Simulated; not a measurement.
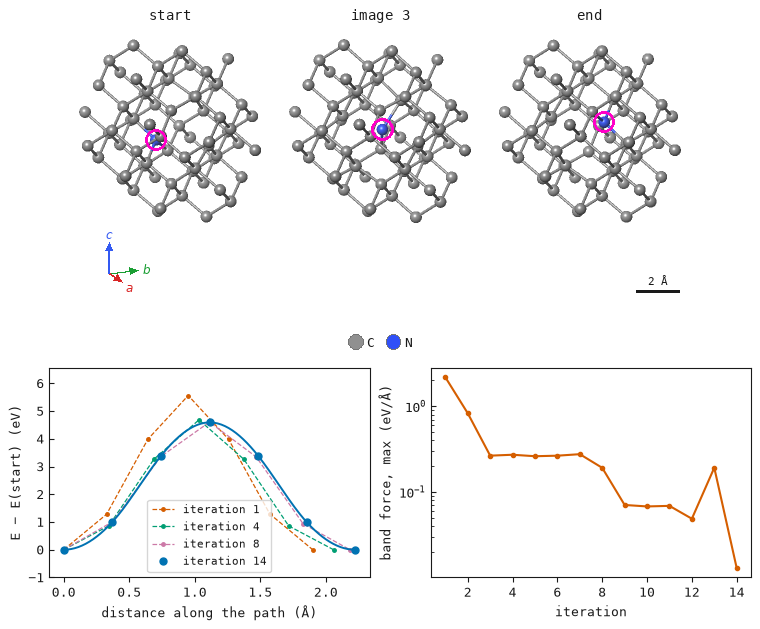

A nudged-elastic-band calculation for C with a C vacancy (63 atoms in the cell, charge +1). Images are numbered from 0 (start) to 6 (end). The plot follows the band through its iterations. A ball-and-stick model of the atoms within 4.5 Å of the middle of the path, seen slightly off an axis. The moving atom is ringed, with any periodic copies. Bonds to atoms that aren't drawn are left out.

Computed with an electronic-structure code, DFT PBEsol, scalar-relativistic, plane waves, PAW. Settings: plane-wave cutoff 420 eV; k-point mesh 2 × 2 × 2; Fermi-Dirac smearing 0.02 eV; 5 movable images; climbing image; force threshold 0.05 eV/Å; iteration limit 70; starting path by image-dependent pair potential.

Judge this run.

Answer. The run is converged, with reservations. The band converged in 14 iterations. The largest component of the band force went from 2.2 to 0.013 eV/Å. The climbing image converged on the top of the path. A check of its curvatures didn't confirm a first-order saddle. The first iteration put the highest image at 5.56 eV. The barrier is about 4.59 eV in both directions, with image 3 at the top; the ends have the same energy.

Limits of the set-up: the k-point mesh may be coarse for a cell with partly filled bands; the periodic images lie only 7.1 Å apart, so the values are limited by the cell's size; the cell is charged, on a uniform background, and energies carry no finite-size correction.

The run took 20 min on 4 threads of Arm Neoverse V2, on a shared host, peak memory 3.9 GiB.

PAW datasets: the set soft_1.
